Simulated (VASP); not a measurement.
Run report: AlAs, potential calculation

AlAs (Imm2, 4 atoms in the cell), computed with Kohn-Sham DFT of a periodic cell, LDA, VASP PAW LDA potentials, recommended, no spin polarisation (VASP 6.6.1).

The structure was built on a prototype by a generator; it need not be a known phase.

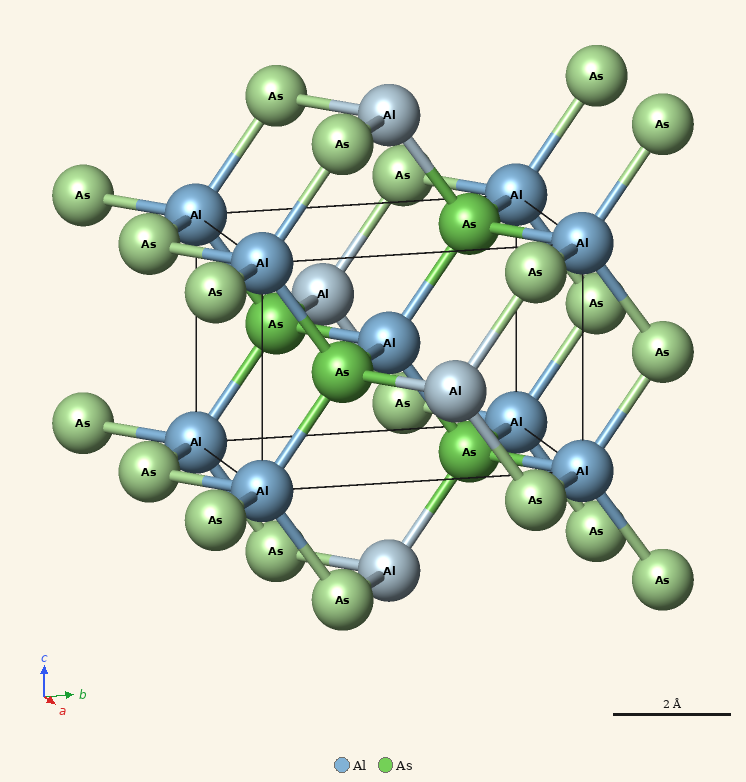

*The structure (ball-and-stick view of the cell of the calculation, seen slightly off an axis; neighbours outside the cell are drawn fainter).*

Near neighbours in the crystal (not all of them lie inside the picture): Al has 4 As at 2.46 to 2.47 Å; As has 4 Al at 2.46 to 2.47 Å.

**INCAR**
```
SYSTEM = AlAs
PREC = Accurate
ENCUT = 220
EDIFF = 1E-6
ISMEAR = 0
SIGMA = 0.02
LREAL = .FALSE.
LASPH = .TRUE.
NELM = 80
ALGO = Normal
ISIF = 2
LWAVE = .FALSE.
LCHARG = .TRUE.
LVHAR = .TRUE.
```

**KPOINTS**
```
regular mesh
0
G
  3 2 3
  0 0 0
```

**POSCAR**
```
AlAs                                    
1.0
    4.0396952780      0.0000000000      0.0000000000
    0.0000000000      5.7129918500      0.0000000000
    0.0000000000      0.0000000000      3.9920438273
  Al              As            
     2     2
Direct
     0.0000000000000000    0.9992331618483512    0.0000000000000000
     0.5000000000000000    0.4992331618483511    0.5000000000000000
     0.0000000000000000    0.2507668381516489    0.5000000000000000
     0.5000000000000000    0.7507668381516488    1.0000000000000000
```

Machine: 1 thread of AMD EPYC (Zen 3), 64 GiB of memory available, shared host.

Run as:
```bash
cat potpaw_LDA.64/Al/POTCAR potpaw_LDA.64/As/POTCAR > POTCAR
mpirun -np 1 vasp_std > vasp.out
```

**OSZICAR**
```
N       E                     dE             d eps       ncg     rms          rms(c)
DAV:   1     0.215633427095E+02    0.21563E+02   -0.34752E+03   192   0.511E+02
DAV:   2    -0.192635000121E+02   -0.40827E+02   -0.37815E+02   276   0.110E+02
DAV:   3    -0.213354391497E+02   -0.20719E+01   -0.20612E+01   244   0.263E+01
DAV:   4    -0.213609500511E+02   -0.25511E-01   -0.25479E-01   216   0.338E+00
DAV:   5    -0.213616319024E+02   -0.68185E-03   -0.68183E-03   248   0.404E-01    0.497E+00
DAV:   6    -0.208103743240E+02    0.55126E+00   -0.80704E-01   212   0.436E+00    0.276E+00
DAV:   7    -0.206898463368E+02    0.12053E+00   -0.35031E-01   220   0.289E+00    0.917E-01
DAV:   8    -0.206821120589E+02    0.77343E-02   -0.18733E-02   192   0.804E-01    0.134E-01
DAV:   9    -0.206821507192E+02   -0.38660E-04   -0.67647E-04   232   0.179E-01    0.583E-02
DAV:  10    -0.206821786863E+02   -0.27967E-04   -0.47591E-05   216   0.434E-02    0.900E-03
DAV:  11    -0.206821775989E+02    0.10874E-05   -0.76548E-06   224   0.156E-02    0.719E-03
DAV:  12    -0.206821771141E+02    0.48479E-06   -0.11280E-06   116   0.591E-03
   1 F= -.20682177E+02 E0= -.20682177E+02  d E =-.974747E-13
```

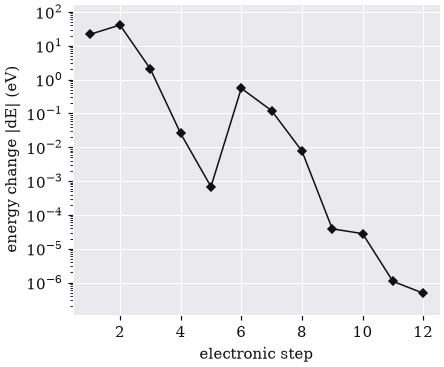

*Convergence of the self-consistent field: energy change |dE| against the electronic step.*

It takes 12 electronic steps. The density is held fixed in the first few steps, and dE rises again when its update begins.

**Parts of OUTCAR**
```
SYSTEM = AlAs
   PREC = Accurate
   ENCUT = 220
   EDIFF = 1E-6
   ISMEAR = 0
   LREAL = .FALSE.
   LASPH = .TRUE.
   NELM = 80
   ISIF = 2

 ion  position               nearest neighbor table
   1  0.000  0.999  0.000-   3 2.46   3 2.46   4 2.47   4 2.47
   2  0.500  0.499  0.500-   4 2.46   4 2.46   3 2.47   3 2.47
   3  0.000  0.251  0.500-   1 2.46   1 2.46   2 2.47   2 2.47
   4  0.500  0.751  0.000-   2 2.46   2 2.46   1 2.47   1 2.47

  LATTYP: Found a simple orthorhombic cell.
 ALAT       =     3.9920438273
 B/A-ratio  =     1.0119366051
 C/A-ratio  =     1.4310944712

  Lattice vectors:

 A1 = (   0.0000000000,   0.0000000000,   3.9920438273)
 A2 = (   4.0396952780,   0.0000000000,   0.0000000000)
 A3 = (   0.0000000000,   5.7129918500,   0.0000000000)

Analysis of symmetry for initial positions (statically):
=====================================================================
 Subroutine PRICEL returns following result:

  LATTYP: Found a body centered orthorhombic cell.
 ALAT       =     3.9920438273
 B/A-ratio  =     1.0119366051
 C/A-ratio  =     1.4310944712

  Lattice vectors:

 A1 = (  -2.0198476390,  -2.8564959250,  -1.9960219136)
 A2 = (   2.0198476390,  -2.8564959250,   1.9960219136)
 A3 = (  -2.0198476390,   2.8564959250,   1.9960219136)

   2 primitive cells build up your supercell.

 Routine SETGRP: Setting up the symmetry group for a
 simple orthorhombic supercell.

 Subroutine GETGRP returns: Found  4 space group operations
 (whereof  4 operations were pure point group operations)
 out of a pool of  8 trial point group operations.

The static configuration has the point symmetry C_2v.

Analysis of symmetry for dynamics (positions and initial velocities):
=====================================================================
 Subroutine PRICEL returns following result:

  LATTYP: Found a body centered orthorhombic cell.
 ALAT       =     3.9920438273
 B/A-ratio  =     1.0119366051
 C/A-ratio  =     1.4310944712

  Lattice vectors:

 A1 = (  -2.0198476390,  -2.8564959250,  -1.9960219136)
 A2 = (   2.0198476390,  -2.8564959250,   1.9960219136)
 A3 = (  -2.0198476390,   2.8564959250,   1.9960219136)

   2 primitive cells build up your supercell.

 Routine SETGRP: Setting up the symmetry group for a
 simple orthorhombic supercell.

 Subroutine GETGRP returns: Found  4 space group operations
 (whereof  4 operations were pure point group operations)
 out of a pool of  8 trial point group operations.

The dynamic configuration has the point symmetry C_2v.

 Subroutine INISYM returns: Found  4 space group operations
 (whereof  4 operations are pure point group operations),
 and found     2 'primitive' translations

----------------------------------------------------------------------------------------

                                     Primitive cell

  volume of cell :      46.0657

  direct lattice vectors                    reciprocal lattice vectors
    -2.019847639 -2.856495925 -1.996021914    -0.247543424 -0.175039634  0.000000000
     2.019847639 -2.856495925  1.996021914     0.000000000 -0.175039634  0.250498252
    -2.019847639  2.856495925  1.996021914    -0.247543424  0.000000000  0.250498252

  length of vectors
     4.027835267  4.027835267  4.027835267     0.303177539  0.305594908  0.352174844

  position of ions in fractional coordinates (direct lattice)
     0.000766838  0.000766838  0.000000000
     0.749233162  0.249233162  0.500000000

  ion indices of the primitive-cell ions
   primitive index   ion index
                 1           1
                 2           4

----------------------------------------------------------------------------------------

 KPOINTS: regular mesh

Automatic generation of k-mesh.
 Grid dimensions read from file:
 generate k-points for:    3    2    3

 Generating k-lattice:

  Cartesian coordinates                     Fractional coordinates (reciprocal lattice)
     0.082514475  0.000000000  0.000000000     0.333333333  0.000000000  0.000000000
     0.000000000  0.087519817  0.000000000     0.000000000  0.500000000  0.000000000
     0.000000000  0.000000000  0.083499417     0.000000000  0.000000000  0.333333333

  Length of vectors
     0.082514475  0.087519817  0.083499417

  Shift w.r.t. Gamma in fractional coordinates (k-lattice)
     0.000000000  0.000000000  0.000000000

 Subroutine IBZKPT returns following result:
 ===========================================

 Found      8 irreducible k-points:

 Following reciprocal coordinates:
            Coordinates               Weight
  0.000000  0.000000  0.000000      1.000000
  0.333333  0.000000  0.000000      2.000000
  0.000000  0.500000  0.000000      1.000000
  0.333333  0.500000  0.000000      2.000000
  0.000000  0.000000  0.333333      2.000000
  0.333333  0.000000  0.333333      4.000000
  0.000000  0.500000  0.333333      2.000000
  0.333333  0.500000  0.333333      4.000000
   k-points           NKPTS =      8   k-points in BZ     NKDIM =      8   number of bands    NBANDS=     12
   number of dos      NEDOS =    301   number of ions     NIONS =      4
   total plane-waves  NPLWV =  11200
   dimension x,y,z NGX =    20 NGY =   28 NGZ =   20
   dimension x,y,z NGXF=    40 NGYF=   56 NGZF=   40
   ions per type =               2   2
   NGX,Y,Z   is equivalent  to a cutoff of   8.23,  8.15,  8.33 a.u.
   NGXF,Y,Z  is equivalent  to a cutoff of  16.46, 16.30, 16.66 a.u.
 SYSTEM =  AlAs
   PREC   = accura    normal or accurate (medium, high low for compatibility)
   ISTART =      0    job   : 0-new  1-cont  2-samecut
   ICHARG =      2    charge: 1-file 2-atom 10-const
   ISPIN  =      1    spin polarized calculation?
   LNONCOLLINEAR =      F non collinear calculations
   LSORBIT =      F    spin-orbit coupling
   LASPH  =      T    aspherical Exc in radial PAW
   ENCUT  =  220.0 eV  16.17 Ry    4.02 a.u.   4.89  6.91  4.83*2*pi/ulx,y,z
   NELM   =     80;   NELMIN=  2; NELMDL= -5     # of ELM steps
   EDIFF  = 0.1E-05   stopping-criterion for ELM
   LREAL  =      F    real-space projection
   EDIFFG = 0.1E-04   stopping-criterion for IOM
   NSW    =      0    number of steps for IOM
   IBRION =     -1    ionic relax: 0-MD 1-quasi-New 2-CG
   NFREE  =      0    steps in history (QN), initial steepest desc. (CG)
   ISIF   =      2    stress and relaxation
   ISYM   =      2    0-nonsym 1-usesym 2-fastsym
   POTIM  = 0.5000    time-step for ionic-motion
   TEBEG  =    0.0;   TEEND  =   0.0 temperature during run
   PSTRESS=    0.0 pullay stress
   NELECT =      16.0000    total number of electrons
   NUPDOWN=      -1.0000    fix difference up-down
   EMIN   =  10.00;   EMAX   =-10.00  energy-range for DOS
   EFERMI =   0.00;   METHOD = LEGACY
   ISMEAR =     0;   SIGMA  =   0.02  broadening in eV -4-tet -1-fermi 0-gaus
   EFERMI_NEDOS =   21; number of points for ismear=-14 and -15
   IALGO  =     38    algorithm
   IMIX   =      4    mixing-type and parameters
     AMIX     =   0.40;   BMIX     =  1.00
     AMIX_MAG =   1.60;   BMIX_MAG =  1.00
  volume/ion in A,a.u.               =      23.03       155.43
  Fermi-wavevector in a.u.,A,eV,Ry     =   0.913368  1.726015 11.350532  0.834241
  Thomas-Fermi vector in A             =   2.037871
   LORBIT       =      0    0 simple, 1 ext, 2 COOP (PROOUT), +10 PAW based schemes
   GGA     = CA    functional components
   LHFCALC =     F    Hartree Fock is set to
   AEXX    =    0.0000 exact exchange contribution
   IVDW    =     0    specifies the selected vdW correction
   LEPSILON=     F    determine dielectric tensor
   LRPA    =     F    only Hartree local field effects (RPA)
 non-spin polarized calculation
 Gauss-broadening in eV      SIGMA  =   0.02
  energy-cutoff  :      220.00
  volume of cell :       92.13
 maximum number of plane-waves:       690
 NGX is ok and might be reduce to    20
   NGX =  9   NGY = 13   NGZ =  9

 number of electron      16.0000008 magnetization

 Free energy of the ion-electron system (eV)
  ---------------------------------------------------
  ext. energy  EPLUGINS =         0.00000000
  ---------------------------------------------------
  free energy    TOTEN  =       -20.68217711 eV

  energy without entropy =      -20.68217711  energy(sigma->0) =      -20.68217711

 E-fermi :   3.8483     XC(G=0):  -9.2098     alpha+bet :-10.1854

 val. band max:        3.7532172098   @ k =   0.0000   0.0000   0.0000
 cond. band min:       5.0320211254   @ k =   0.0000   0.0000   0.0000
 fundamental gap:      1.2788039156
 Fermi energy:         3.8482633532

 k-point     1 :       0.0000    0.0000    0.0000
  band No.  band energies     occupation
      1      -8.1248      2.00000
      2      -6.2155      2.00000
      3      -1.7539      2.00000
      4       1.4979      2.00000
      5       1.6319      2.00000
      6       3.6619      2.00000
      7       3.6669      2.00000
      8       3.7532      2.00000
      9       5.0320      0.00000
     10       5.4283      0.00000
     11       5.9042      0.00000
     12       7.8113      0.00000

 k-point     2 :       0.3333    0.0000    0.0000
  band No.  band energies     occupation
      1      -7.4657      2.00000
      2      -6.3556      2.00000
      3      -1.3772      2.00000
      4       0.1656      2.00000
      5       0.3405      2.00000
      6       1.9719      2.00000
      7       2.2529      2.00000
      8       3.4173      2.00000
      9       6.2621      0.00000
     10       7.2588      0.00000
     11       8.3120      0.00000
     12       8.6272      0.00000

 k-point     3 :       0.0000    0.5000    0.0000
  band No.  band energies     occupation
      1      -7.3693      2.00000
      2      -7.3693      2.00000
      3       0.4204      2.00000
      4       0.4204      2.00000
      5       2.3200      2.00000
      6       2.3200      2.00000
      7       2.4431      2.00000
      8       2.4431      2.00000
      9       6.1670      0.00000
     10       6.1670      0.00000
     11       7.3133      0.00000
     12       7.3133      0.00000

 k-point     4 :       0.3333    0.5000    0.0000
  band No.  band energies     occupation
      1      -6.9366      2.00000
      2      -6.9366      2.00000
      3      -1.3435      2.00000
      4      -1.3435      2.00000
      5       2.5563      2.00000
      6       2.5563      2.00000
      7       2.8017      2.00000
      8       2.8017      2.00000
      9       6.2638      0.00000
     10       6.2638      0.00000
     11       8.0684      0.00000
     12       8.0684      0.00000

 k-point     5 :       0.0000    0.0000    0.3333
  band No.  band energies     occupation
      1      -7.4447      2.00000
      2      -6.3229      2.00000
      3      -1.3615      2.00000
      4       0.1807      2.00000
      5       0.3678      2.00000
      6       2.0117      2.00000
      7       2.1420      2.00000
      8       3.3385      2.00000
      9       6.1228      0.00000
     10       7.0976      0.00000
     11       8.2418      0.00000
     12       8.5209      0.00000

 k-point     6 :       0.3333    0.0000    0.3333
  band No.  band energies     occupation
      1      -6.8622      2.00000
      2      -6.1782      2.00000
      3      -1.4853      2.00000
      4      -0.6014      2.00000
      5       0.7580      2.00000
      6       1.0083      2.00000
      7       1.8949      2.00000
      8       1.9055      2.00000
      9       5.5607      0.00000
     10       6.5592      0.00000
     11       6.7524      0.00000
     12       7.6613      0.00000

 k-point     7 :       0.0000    0.5000    0.3333
  band No.  band energies     occupation
      1      -6.9124      2.00000
      2      -6.9124      2.00000
      3      -1.3017      2.00000
      4      -1.3017      2.00000
      5       2.5282      2.00000
      6       2.5282      2.00000
      7       2.7029      2.00000
      8       2.7029      2.00000
      9       6.1711      0.00000
     10       6.1711      0.00000
     11       8.0680      0.00000
     12       8.0680      0.00000

 k-point     8 :       0.3333    0.5000    0.3333
  band No.  band energies     occupation
      1      -6.5050      2.00000
      2      -6.5050      2.00000
      3      -1.1881      2.00000
      4      -1.1881      2.00000
      5       0.4491      2.00000
      6       0.4491      2.00000
      7       2.2126      2.00000
      8       2.2126      2.00000
      9       6.9593      0.00000
     10       6.9593      0.00000
     11       8.9167      0.00000
     12       8.9167      0.00000

------------------------ aborting loop because EDIFF is reached ----------------------------------------

  FORCE on cell =-STRESS in cart. coord.  units (eV):
  Direction    XX          YY          ZZ          XY          YZ          ZX
  --------------------------------------------------------------------------------------
  -------------------------------------------------------------------------------------
  Total       -0.8261630     -2.2769062     -0.0215402      0.0000000      0.0000000      0.0000000
  in kB      -14.3670898    -39.5957176     -0.3745862      0.0000000      0.0000000      0.0000000
  external PRESSURE =     -18.1124645 kB  Pullay stress =       0.0000000 kB

 VOLUME and BASIS-vectors are now :
 -----------------------------------------------------------------------------
  energy-cutoff  :      220.00
  volume of cell :       92.13
      direct lattice vectors                 reciprocal lattice vectors
     4.039695278  0.000000000  0.000000000     0.247543424  0.000000000  0.000000000
     0.000000000  5.712991850  0.000000000     0.000000000  0.175039634  0.000000000
     0.000000000  0.000000000  3.992043827     0.000000000  0.000000000  0.250498252

 POSITION                                       TOTAL-FORCE (eV/Angst)
 -----------------------------------------------------------------------------------
      0.00000      5.70861      0.00000        -0.000000     -0.005823      0.000000
      2.01985      2.85211      1.99602        -0.000000     -0.005823      0.000000
      0.00000      1.43263      1.99602        -0.000000      0.005823      0.000000
      2.01985      4.28912      0.00000         0.000000      0.005823      0.000000
 -----------------------------------------------------------------------------------
    total drift:                                0.000000      0.000119     -0.000001

  FREE ENERGIE OF THE ION-ELECTRON SYSTEM (eV)
  ---------------------------------------------------
  free  energy   TOTEN  =       -20.6821771141 eV

  energy  without entropy=      -20.6821771141  energy(sigma->0) =      -20.68217711
```

**CONTCAR**
```
AlAs
   1.00000000000000
     4.0396952779999999    0.0000000000000000    0.0000000000000000
     0.0000000000000000    5.7129918499999999    0.0000000000000000
     0.0000000000000000    0.0000000000000000    3.9920438272999998
  Al              As
     2     2
Direct
     0.0000000000000000    0.9992331618483519    0.0000000000000000
     0.5000000000000000    0.4992331618483519    0.5000000000000000
     0.0000000000000000    0.2507668381516481    0.5000000000000000
     0.5000000000000000    0.7507668381516481    0.0000000000000000

  0.00000000E+00  0.00000000E+00  0.00000000E+00
  0.00000000E+00  0.00000000E+00  0.00000000E+00
  0.00000000E+00  0.00000000E+00  0.00000000E+00
  0.00000000E+00  0.00000000E+00  0.00000000E+00
```

**Summary**

| quantity | value |
| --- | --- |
| outcome | converged |
| space group (tolerance 0.01 Å) | Imm2 (44) |
| electrons treated | 16 |
| free energy | −20.6822 eV |
| Fermi energy of the self-consistent step | 3.848 eV |
| gap on the k-point mesh | 1.28 eV |
| pressure | −1.81 GPa |
| largest force (length of the vector) | 0.006 eV/Å |
| wall time | 2.8 s |
| peak memory | 0.08 GiB |
